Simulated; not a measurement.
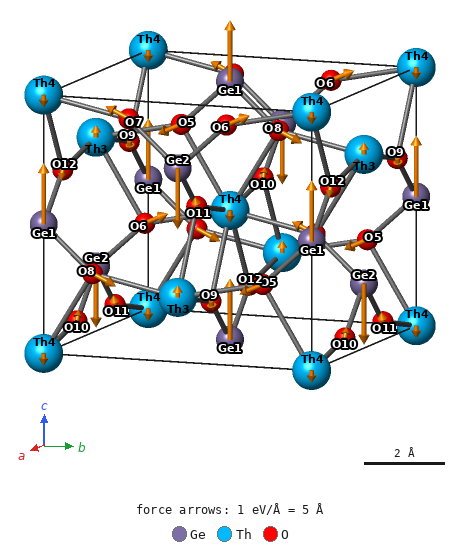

A changed version of crystalline ThGeO₄ (built on the zircon type), with the computed forces as orange arrows. Besides, the cell is strained by −1.0 % along b and none across it (volume −1.0 %). The picture is a ball-and-stick view of the conventional cell (2 times the calculation's cell), seen slightly off an axis. Lengths and directions refer to the drawn axes.

Level of theory: DFT PBE, scalar-relativistic, plane waves, PAW. Settings: plane-wave cutoff 420 eV; k-point mesh 4 × 4 × 4; occupations gaussian; smearing width 0.05 eV; no spin polarisation.

**Where do the forces point?**

The atoms keep their fractional coordinates. No relaxation follows. It costs 1.5 meV per atom. Pressure: 0.0 GPa before, 1.7 GPa after. The principal stresses (compression positive) are 3.4 GPa along b, 1.3 GPa along c, 0.3 GPa along a. The largest forces, 0.31 eV/Å, act on Ge1 and Ge2; on Ge1 it points along +c. The gap on the k-mesh stays at 3.88 eV. Near-neighbour distances before and after: O–Th 2.370 → 2.347 to 2.370 Å, Ge–O 1.780 → 1.770 to 1.780 Å, O–Th 2.500 → 2.493 to 2.500 Å. The space group (tolerance 0.01 Å) goes from I4_1/amd (No. 141) to Imma (No. 74).

Wall time of the runs with 12 atoms in the input: PBE single point, 7 s; PBE fixed-volume relaxation, 22 s. They ran on 8 threads (processor not recorded). The times give a sense of scale, and aren't a controlled comparison. The program was a development build.
